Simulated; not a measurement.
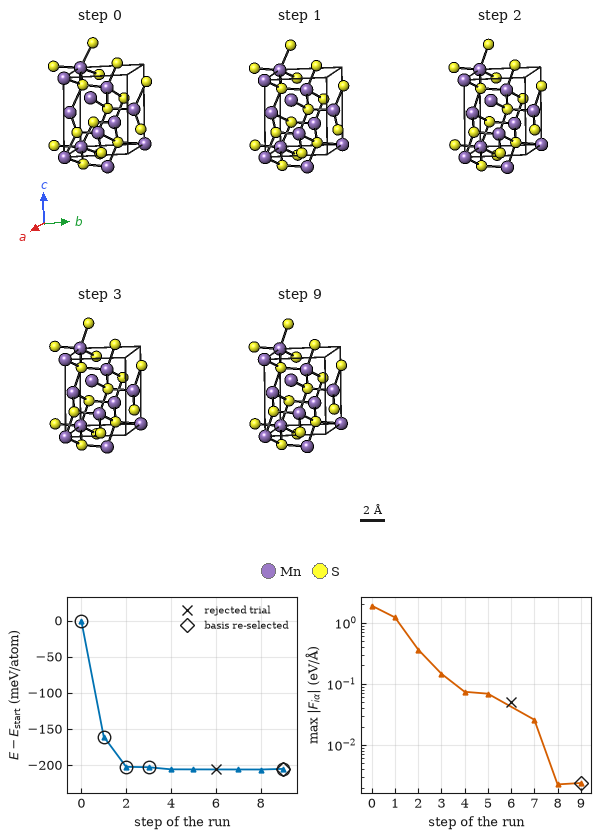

Frames of a relaxation of solid MnS (a generated structure, set up in P1), marked on the history of the run. A ball-and-stick model of the cell of the calculation, reduced to other axes, seen slightly off an axis. Lengths and directions refer to the drawn axes.

The start is a distorted structure.

Computed with DFT, PAW plane waves, r2SCAN.

Input file:
```yaml
crystal:
  lattice:
    - [-2.837748, 5.835066, 2.857254]
    - [2.987019, -2.875815, 5.780343]
    - [2.898716, 2.915916, 0.064202]
  atoms:
    - { symbol: Mn, position: [0.010998, 0.003065, 0.978716], spin: 4.5 }
    - { symbol: Mn, position: [0.983077, 0.494425, 0.462374], spin: 4.5 }
    - { symbol: Mn, position: [0.476245, 0.740611, 0.751428], spin: 4.5 }
    - { symbol: Mn, position: [0.486066, 0.23894, 0.266858], spin: 4.5 }
    - { symbol: S, position: [0.149458, 0.169802, 0.43634] }
    - { symbol: S, position: [0.162694, 0.716472, 0.001738] }
    - { symbol: S, position: [0.625147, 0.949021, 0.222423] }
    - { symbol: S, position: [0.612475, 0.447932, 0.673176] }
kpoints:
  mp_grid: { grid: [3, 3, 5], shift: [0.5, 0.5, 0.5] }
magnetization:
  spin_polarized: true
scf:
  occupations: { method: fermi_dirac, width: 0.1068 }
  lower_state_search: "off"
hamiltonian:
  pseudopotentials: { kind: paw }
  xc: r2scan
basis:
  ecutwfc: 500
  fft_grid_basis: typed
relax:
  max_steps: 40
  cell: { p_target: 0.0 }
output:
  forces: true
  stress: true
  eigenvalues: true
  populations: true
  elf: true
  write_potential: true
  volumetric_format: npy
  dos:
    e_range: [-12, 8]
    de: 0.05
    projected: { site_lists: { Mn: [Mn], S: [S] } }
  bader: false
checkpoint:
  read: saved_state
```

Launched with:
```bash
dft run input.yaml --threads 2 --pin off --max-ram 4096MiB --backend cpu --events-out ev --progress --plain --runs-dir out
```

**What happens along the run?**

The largest move relative to the cell is that of S6, 0.41 Å roughly along [3 −1 1]. Largest moves by element: S 0.41 Å, Mn 0.23 Å. The drawn cell changes as follows: a 4.112 → 3.969 Å (−3.5 %), b 7.016 → 6.713 Å (−4.3 %), c 7.114 → 6.879 Å (−3.3 %), α 79.2° → 80.2°, β 88.7° → 90.0°, γ 74.0° → 72.9°; the volume changes by −11.0 %. Some distances before and after: Mn2–S6 3.199 → 2.425 Å, Mn3–S7 2.812 → 2.425 Å, Mn2–S5 2.759 → 2.425 Å, Mn3–S6 2.117 → 2.364 Å. New near contacts form: Mn2–S6 (3.20 → 2.43 Å). Bond angles that change, for instance: S5–Mn1–S6 94.4° → 109.9°, Mn2–S6–Mn3 122.8° → 109.0°, Mn1–S5–Mn2 98.7° → 109.9°. The space group (tolerance 0.01 Å) goes from P1 (No. 1) to R3m (No. 160). After 7 accepted moves (9 points after the start) the energy has fallen by 205 meV per atom. The largest force component goes from 1.9 to 0.0024 eV/Å. Pressure: −2.81 GPa at the start and −0.02 GPa at the end. The line search rejected the trial step at point 6 of the run, counted from 0. At 1 point the geometry stayed and the basis and grid were re-selected for the new cell (energy shift of 0.8 meV per atom at most each time). The program noted that the starting moments weren't kept. Energy changes below include the shifts from bases selected anew. From step 0 to 1: S5 moves most (0.19 Å), volume −9.3 %, energy −161 meV per atom. From step 1 to 2: S6 moves most (0.19 Å), volume −1.2 %, energy −41.9 meV per atom. From step 2 to 3: S6 moves most (0.05 Å), volume −0.9 %, energy −0.5 meV per atom. From step 3 to 9: S8 moves most (0.02 Å), volume +0.2 %, energy −2.4 meV per atom.

```
step  E − E(0), meV/atom  largest force component, eV/Å  pressure, GPa  volume, Å³/atom                      note
   0                0.00                         1.9069          -2.81           24.214                          
   1             -160.57                         1.2256          -0.35           21.955                          
   2             -202.45                         0.3645          -0.34           21.683                          
   3             -202.99                         0.1464           0.12           21.495                          
   4             -205.92                         0.0742           0.02           21.535                          
   5             -206.00                         0.0691          -0.11           21.585                          
   6             -205.92                         0.0503          -0.02           21.561                  rejected
   7             -206.11                         0.0258          -0.06           21.566                          
   8             -206.15                         0.0023           0.00           21.543                          
   9             -205.34                         0.0024          -0.02           21.543  same geometry, new basis
```

Run time: the run behind this (8 atoms in its input) took 8 min (wall time) on 2 threads of Intel Xeon 6975P-C (Granite Rapids), with a peak memory of 1.2 GiB. The host was shared with other jobs. The program was a development build.
